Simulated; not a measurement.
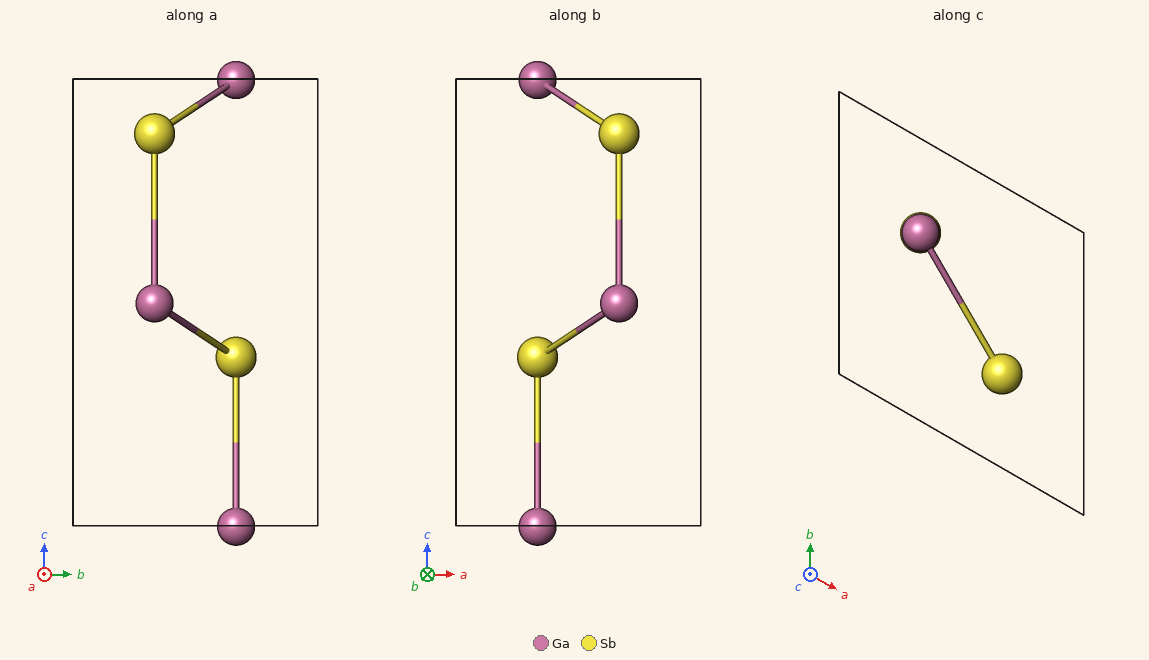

Ball-and-stick model, viewed along the a axis, along the b axis and along the c axis. One conventional unit cell is outlined, and atoms on its boundary appear in each equivalent place.

Lattice parameters: a = 4.4533 Å, b = 4.4533 Å, c = 7.0436 Å, α = 90.000°, β = 90.000°, γ = 120.000°.

Express the structure as a CIF in P1 with every atom of the cell, with free fractional coordinates to two decimals.

Answer.
```cif
data_structure
_symmetry_space_group_name_H-M 'P 1'
_symmetry_Int_Tables_number 1
_cell_length_a 4.4533
_cell_length_b 4.4533
_cell_length_c 7.0436
_cell_angle_alpha 90.000
_cell_angle_beta 90.000
_cell_angle_gamma 120.000
_cell_volume 120.98
loop_
_atom_site_label
_atom_site_type_symbol
_atom_site_fract_x
_atom_site_fract_y
_atom_site_fract_z
_atom_site_occupancy
Ga1 Ga 0.3333 0.6667 0.00 1
Ga2 Ga 0.6667 0.3333 0.50 1
Sb1 Sb 0.3333 0.6667 0.38 1
Sb2 Sb 0.6667 0.3333 0.88 1
```

The cell started as a structure type filled with these elements by a generator (whether the compound takes this form wasn't checked). The cell was then strained or its atoms displaced on purpose. The program was used for an electronic-structure calculation on it.

Run time: the HSE06 single point behind this (4 atoms in its input) took 66 s (wall time) on one NVIDIA H100 GPU, with 2 threads of AMD EPYC 7R13 (Zen 3). The host was shared, so the time is rough. The program was a development build.
